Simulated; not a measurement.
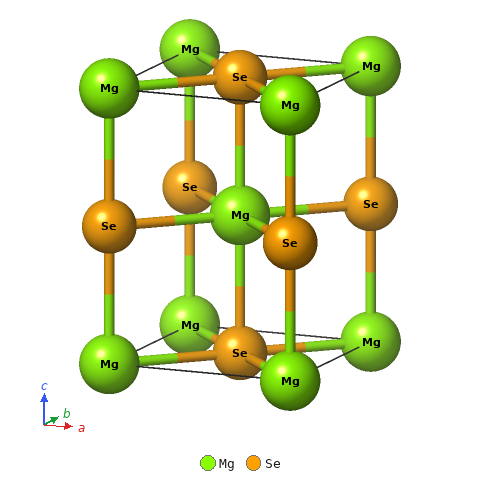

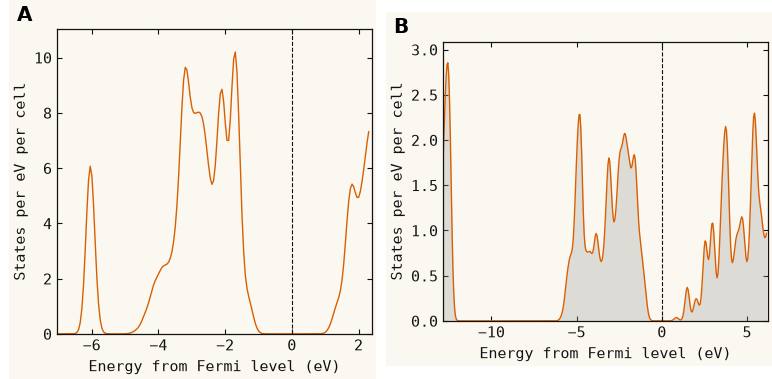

The first picture shows a structure, the second two computed total densities of states of different materials (energies from the Fermi level, put mid-gap where there is a gap; curves built from the levels of the k mesh are broadened by Gaussians of 0.3 to 0.4 eV). The structure was calculated with DFT, PBE, plane waves, PAW, no spin polarisation.

Q: Which plot belongs to the structure shown?

A: B. The structure is MgSe, space group Immm, 2 atoms in the cell, rocksalt type, shear (xy) strain +2.0%, and the calculation gives a gap of 1.7 eV. The other plot: A is CaTlI$_{3}$, space group P4/mmm, 5 atoms in the cell, cubic perovskite type, epitaxial (xy) strain −2.5% (PBE, gap 2.4 eV).

Time and hardware: of two timed runs behind this (PBE single point; inputs of 2 to 5 atoms), the shorter needed 2.4 s of wall time and the longer 2.7 s, on 2 to 4 threads (processor not recorded). The program was a development build.
